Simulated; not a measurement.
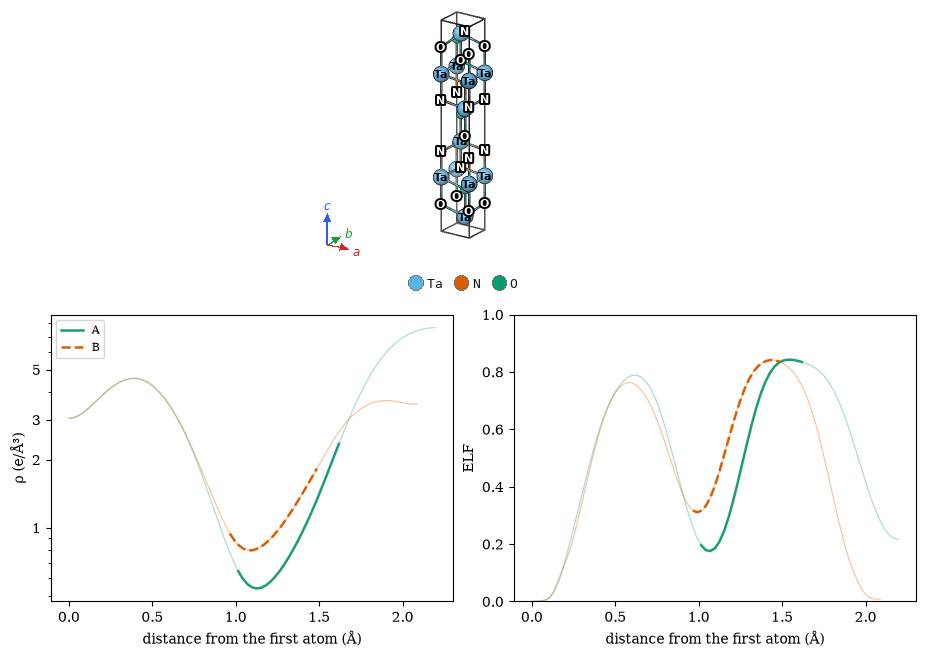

*TaNO. Valence charge density (pseudo) and ELF along straight lines between neighbouring atoms. Thin, pale parts lie inside the atomic spheres. The structure is drawn too.*

Space group R-3m; a cell that goes back to a database of computed crystals (as listed there, or changed since), not necessarily the ambient phase; started from the YOF-166 prototype, which need not be the ambient phase.

Computed with DFT, r2SCAN+rVV10, plane waves, PAW.

In a PAW calculation such maps are meaningful between the atoms, not at the nuclei.

Input

```
crystal:
  lattice:
    - [1.7531678971, 1.0121919573, 5.6917578198]
    - [-1.7531678971, 1.0121919573, 5.6917578198]
    - [0.0, -2.0243839146, 5.6917578199]
  atoms:
    - { symbol: Ta, position: [0.7442985273, 0.7442985273, 0.7442985273] }
    - { symbol: Ta, position: [0.2557014727, 0.2557014727, 0.2557014727] }
    - { symbol: "N", position: [0.6221040797, 0.6221040797, 0.6221040797] }
    - { symbol: "N", position: [0.3778959203, 0.3778959203, 0.3778959203] }
    - { symbol: O, position: [0.1271643294, 0.1271643294, 0.1271643294] }
    - { symbol: O, position: [0.8728356706, 0.8728356706, 0.8728356706] }
kpoints:
  mp_grid: { grid: [10, 10, 10] }
  band_path:
    path:
      - [0.0, 0.0, 0.0]
      - [0.5, 0.5, 0.5]
      - [0.8122498833, 0.1877501167, 0.5]
      - [0.5, -0.1877501167, 0.1877501167]
      - [0.5, 0.0, 0.0]
      - [0.3438750584, -0.3438750584, 0.0]
      - [0.6561249416, 0.0, 0.3438750584]
      - [0.5, 0.0, 0.5]
    npoints: 1
hamiltonian:
  xc: r2scan
  dispersion: rvv10
scf:
  occupations: { method: fermi_dirac, width: 0.03 }
  n_extra_bands: 5
output:
  forces: true
  stress: true
  eigenvalues: true
  write_density: true
  write_potential: true
  elf: true
  volumetric_format: npy
```

Launched as:

```sh
dft run input.yaml --threads 2 --pin off --max-ram 2211MiB --backend cpu --events-out ev --progress --plain --runs-dir out
```

Below, planes, directions and counts refer to the conventional cell (a = 3.51 Å, b = 3.51 Å, c = 17.08 Å, α = 90.00°, β = 90.00°, γ = 120.00°).

**Which curve belongs to which contact (Ta–N and Ta–O)? The first atom named is at distance zero.**

Curve A: Ta–O (2.19 Å): the density is about 0.55 e/Å³ at the midpoint; the ELF peaks at about 0.85 in the valence shell of O, 0.7 Å from its nucleus, and drops to about 0.20 between the two atoms; no shared electron pair shows on this line. Curve B: Ta–N (2.09 Å): ρ at the midpoint is about 0.81 e/Å³; the ELF peaks at about 0.85 in the valence shell of N, 0.7 Å from its nucleus, and is about 0.35 at the midpoint.

The r2SCAN+rVV10 single point behind this (6 atoms in its input) took 45 s on 2 threads of Intel Xeon at 2.5 GHz (Skylake/Cascade Lake), with a peak memory of 0.72 GiB. The host was shared, and the program was a development build.
